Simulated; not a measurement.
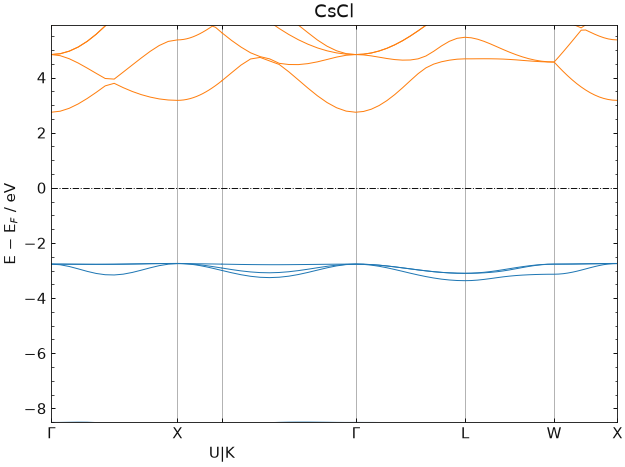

Band structure of CsCl, space group Fm-3m (No. 225), 2 atoms in the cell, rocksalt type. Computed with an electronic-structure code: DFT r2SCAN, scalar-relativistic, plane waves, PAW, no spin polarisation, 6×6×6 k mesh, 500 eV cutoff, Gaussian smearing of 0.05 eV. Energies are counted from the Fermi level.

An insulator. The gap along this path is 5.48 eV, from the valence-band top at X to the conduction-band bottom at Γ; the smallest direct gap, at Γ, is only slightly larger at 5.51 eV. Two bands meet at the valence-band top at X: it is doubly degenerate (spin aside). The next level lies only 0.01 eV lower. The top valence band spans 0.4 eV and the lowest conduction band 2.0 eV. The direct gaps are 5.51 eV at Γ, 5.92 eV at X and 7.33 eV at W.

Timing: the r2SCAN single point behind this (2 atoms in its input) took 9.7 s of wall time on 2 threads of Arm Neoverse V2, with a peak memory of 0.59 GiB. The host was shared, so the time is rough. The program was a development build.
